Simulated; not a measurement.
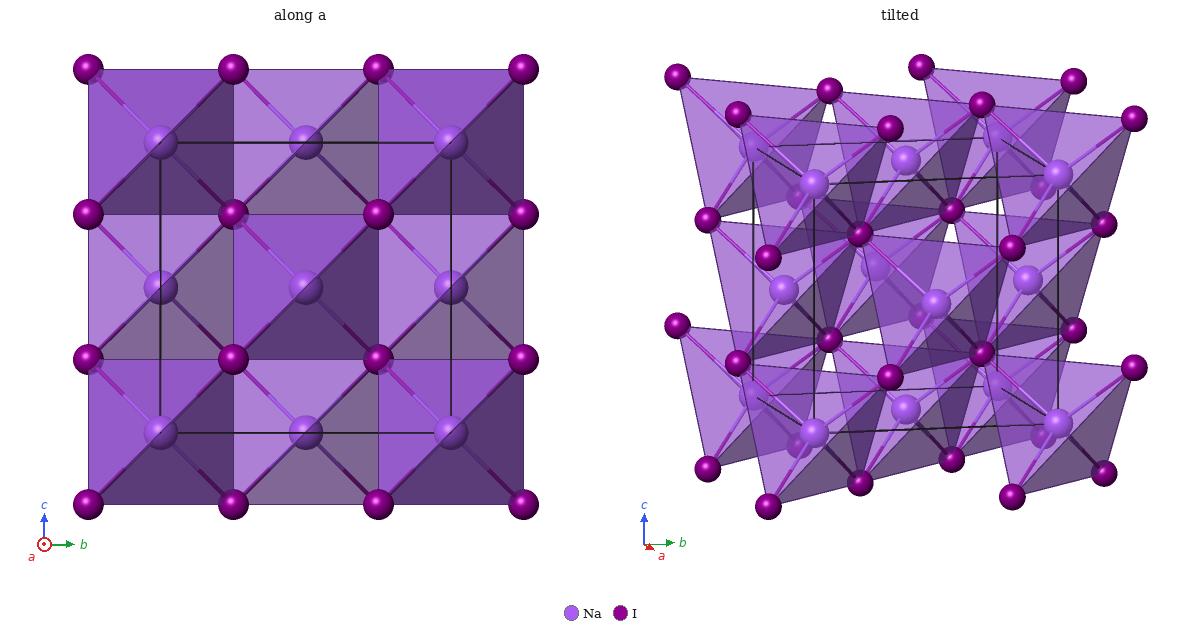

Drawn in the polyhedral manner and seen along the a axis and slightly off an axis. The edges of the drawn cell (a repeat of the simulation cell) are marked. Some neighbours outside the box are added.

NaI, a = 7.09 Å, b = 7.09 Å, c = 7.09 Å, α = 90.00°, β = 90.00°, γ = 90.50°.

Setup: DFT, r2SCAN, plane waves, PAW; 500 eV cutoff, k-points about 0.26 Å⁻¹ apart, no spin polarisation.

**Is the electronic structure metallic or gapped?**

An insulator at this level, with a gap of 4.41 eV, direct.

**What pressure does the calculation give for this cell?**

The computed pressure is 0.0 GPa, close to zero.

Origin of the cell: a structure type filled with these elements by a generator (whether the compound takes this form wasn't checked). The cell was then strained or its atoms displaced on purpose. It was run through an electronic-structure code as a DFT input.

The r2SCAN single point behind this (2 atoms in its input) took 4.5 s of wall time on 4 threads of Arm Neoverse V2, with a peak memory of 0.68 GiB. The host was shared with other jobs. The program was a development build.
